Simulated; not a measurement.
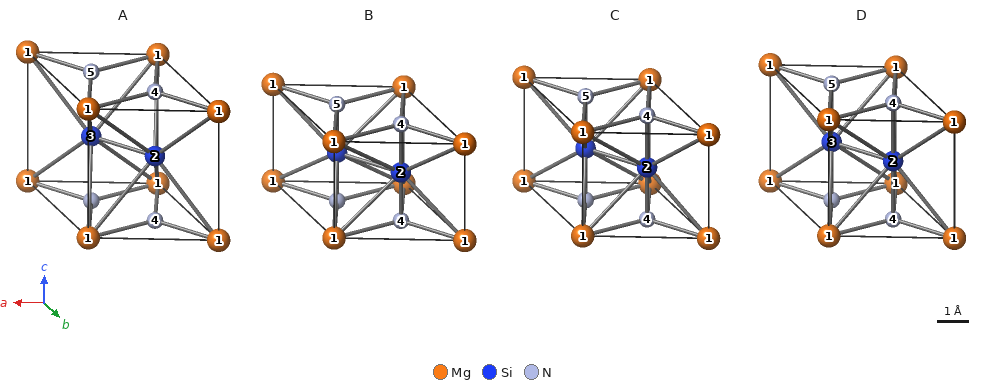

4 geometries from one relaxation of solid MgSi₂N₂ (a generated structure, set up in P6/mmm) (coarse preliminary run), in shuffled order. Style: ball-and-stick. Shown: the cell of the calculation, from a free direction.

These are results of an electronic-structure code, DFT PBE, scalar-relativistic, plane waves, PAW, not measurements. Set-up: plane-wave cutoff 420 eV; k-point mesh 6 × 6 × 4; occupations gaussian; smearing width 0.1 eV; no spin polarisation; cell and atoms relaxed; force threshold 0.04 eV/Å; at most 70 steps.

Order the frames from highest to lowest energy.

A, D, C, B. They are steps 0, 2, 4, 11, at +2.679 eV per cell of the calculation, +1.074 eV per cell of the calculation, +0.228 eV per cell of the calculation relative to the last. After 9 accepted moves (11 points after the start) the energy has fallen by 2.679 eV per cell of the calculation. All forces vanish by symmetry, so only the cell relaxes. Pressure: −19.04 GPa at the start and 0.02 GPa at the end. At 2 points the geometry stayed and the basis and grid were re-selected for the new cell (energy shift of 6.2 meV per cell of the calculation at most each time). The atoms keep their places relative to the cell (all moves are under 0.005 Å). The volume changes by −24.6 %, with a = b 4.295 → 4.311 Å (+0.4 %), c 4.877 → 3.651 Å (−25.1 %). Among the contacts that change: Si2–N4 2.438 → 1.825 Å, Mg1–Si2 3.478 → 3.087 Å, Si2–Si3 2.480 → 2.489 Å, Mg1–N4 2.480 → 2.489 Å. New near contacts form: Si2–N4 (2.44 → 1.83 Å), Si3–N5 (2.44 → 1.83 Å). The space group stays P6/mmm (No. 191).

Cost: the PBE cell relaxation behind this (5 atoms in its input) took 42 s of wall time on one thread of AMD EPYC (Zen 3), with a peak memory of 0.37 GiB. Command: `dft run input.yaml --threads 1 --pin off --max-ram 2560MiB --backend cpu --events-out ev --progress --plain --runs-dir out`. The host was shared, so the time is rough. The program was a development build.
